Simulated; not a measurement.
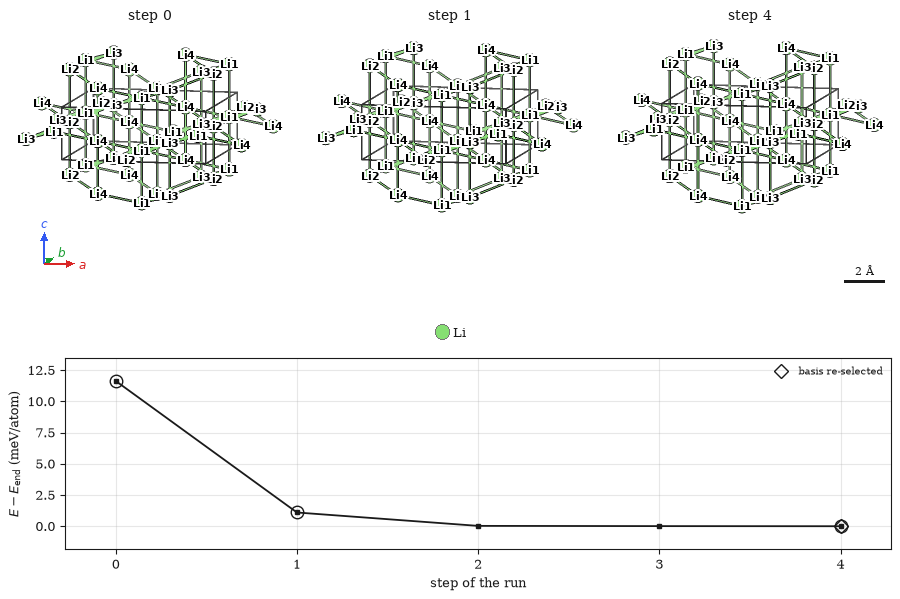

Frames of a relaxation of crystalline Li (a generated structure, set up in I4_1/amd), marked on the history of the run. Style: ball-and-stick. Shown: the conventional cell (2 times the calculation's cell), slightly off an axis. Lengths and directions refer to the drawn axes.

Level of theory: DFT PBE, scalar-relativistic, plane waves, PAW. (plane-wave cutoff 420 eV; k-point mesh 18 × 18 × 18; occupations gaussian; smearing width 0.1 eV; no spin polarisation; cell and atoms relaxed; force threshold 0.01 eV/Å; at most 80 steps)

What happens along the run?

Answer. After 3 accepted moves (4 points after the start) the energy has fallen by 11.6 meV per atom. All forces vanish by symmetry, so only the cell relaxes. Pressure: 1.17 GPa at the start and 0.00 GPa at the end. At 1 point the geometry stayed and the basis and grid were re-selected for the new cell (energy shift of less than 0.05 meV per atom at most each time). The atoms keep their places relative to the cell (all moves are under 0.005 Å). Cell: a = b 7.465 → 7.503 Å (+0.5 %), c 2.693 → 2.874 Å (+6.7 %). Volume +7.8 %. Some distances before and after: Li1–Li1 2.693 → 2.874 Å, Li1–Li3 2.724 → 2.748 Å. The space group stays I4_1/amd (No. 141). Energy changes below include the shifts from bases selected anew. From step 0 to 1: volume +5.1 %, energy −10.5 meV per atom. From step 1 to 4: volume +2.6 %, energy −1.1 meV per atom.

```json
{"step": "0", "E − E(0), meV/atom": "0.00", "pressure, GPa": "1.17", "volume, Å³/atom": "18.760", "note": ""}
{"step": "1", "E − E(0), meV/atom": "-10.53", "pressure, GPa": "0.36", "volume, Å³/atom": "19.714", "note": ""}
{"step": "2", "E − E(0), meV/atom": "-11.60", "pressure, GPa": "0.06", "volume, Å³/atom": "20.143", "note": ""}
{"step": "3", "E − E(0), meV/atom": "-11.62", "pressure, GPa": "0.00", "volume, Å³/atom": "20.223", "note": ""}
{"step": "4", "E − E(0), meV/atom": "-11.63", "pressure, GPa": "0.00", "volume, Å³/atom": "20.223", "note": "same geometry, new basis"}
```

Run time: the PBE cell relaxation behind this (4 atoms in its input) needed 99 s on one thread of Arm Neoverse V1, with a peak memory of 0.67 GiB. Launch command: `dft run input.yaml --threads 1 --pin off --max-ram 2560MiB --backend cpu --events-out ev --progress --plain --runs-dir out`. The host was shared, and the program was a development build.
